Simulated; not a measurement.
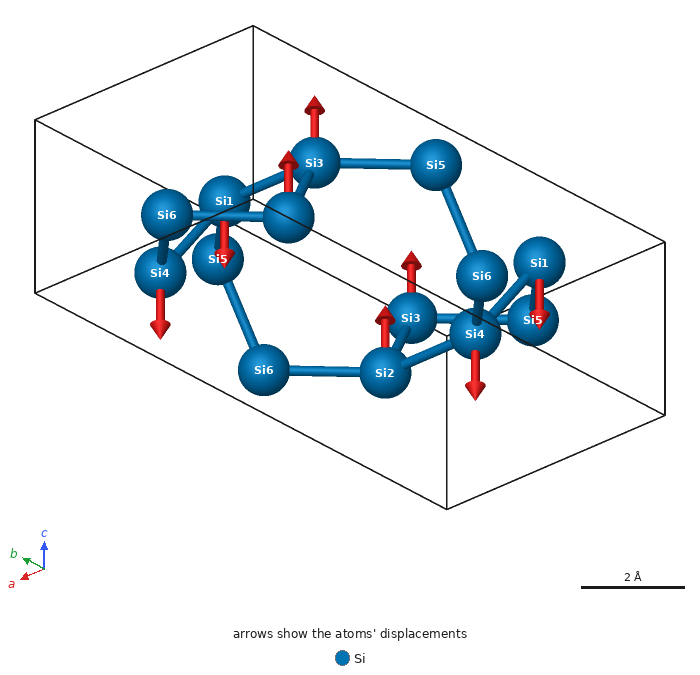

The lowest optical mode of solid Si (a generated structure), space group Cmcm (No. 63), at the zone centre. The red arrows are the displacements of the atoms (eigenvector over the root of the mass), of arbitrary overall length and sign. The picture is a ball-and-stick view of the conventional cell (2 times the calculation's cell), seen from a free direction. Lengths and directions refer to the drawn axes.

These are results of an electronic-structure code, DFT PBE, scalar-relativistic, plane waves, PAW, not measurements. Set-up: plane-wave cutoff 420 eV; k-point mesh 8 × 8 × 10; occupations fixed; no spin polarisation.

Frequencies are those without the non-analytic (LO–TO) term.

Is this crystal at a minimum with respect to the drawn distortion?

Answer. Yes: this softest mode has a real frequency, and so have all others here. That speaks for this wave vector alone: the rest of the zone isn't judged here. This is the A_u mode at 49 cm⁻¹, the lowest optical level, silent by symmetry (neither infrared- nor Raman-active). The Si (4c) atoms stay at rest; all motion is along c; atoms of one kind move against one another, with no net shift of their sublattice; the Si–Si bond lengths don't change to first order, so for these it is a bending, tilting or sliding motion.

The PBE phonon run behind this took 17 min (wall time) on one thread of Arm Neoverse V2, with a peak memory of 1.8 GiB. The command was `dft run input.yaml --threads 1 --pin off --max-ram 2560MiB --backend cpu --events-out ev --progress --plain --runs-dir out`. The host was shared with other jobs. The program was a development build.
